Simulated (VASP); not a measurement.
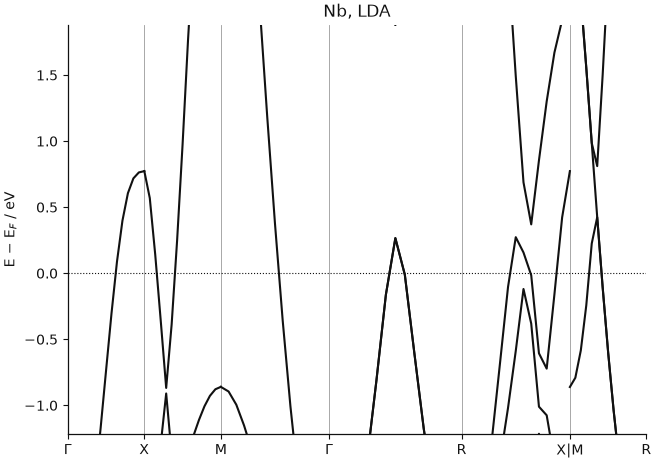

Band structure. Energies are counted from the Fermi level.

### Which Bravais lattice do the labels of the path belong to?

A simple cubic lattice: the path Γ–X–M–Γ–R–X|M–R runs through the special points of its Brillouin zone.

Structure: simple cubic Nb, space group Pm-3m (No. 221), 1 atom in the cell; cubic a = 2.720 Å.

VASP; LDA, VASP PAW LDA potentials, release 64 (Nb_sv), no spin polarisation, no spin-orbit coupling, 7×7×7 k mesh, 520 eV cutoff, Fermi-Dirac smearing of 0.05 eV.

### Does this material conduct, going by its bands?

A metal: bands cross the Fermi level along this path.

The k mesh is thin for a metal, so its Fermi level is uncertain by some hundredths of an eV. The cell was built by a generator and needn't be a form met in nature. Bands are joined in order of energy, so crossings between the computed points show as kinks or gaps.

The LDA band structure behind this took 11 s on one MPI rank of Intel Xeon 6975P-C (Granite Rapids). The command was `mpirun -np 1 vasp_std > vasp.out`. The host was shared with other jobs, which can slow a run.
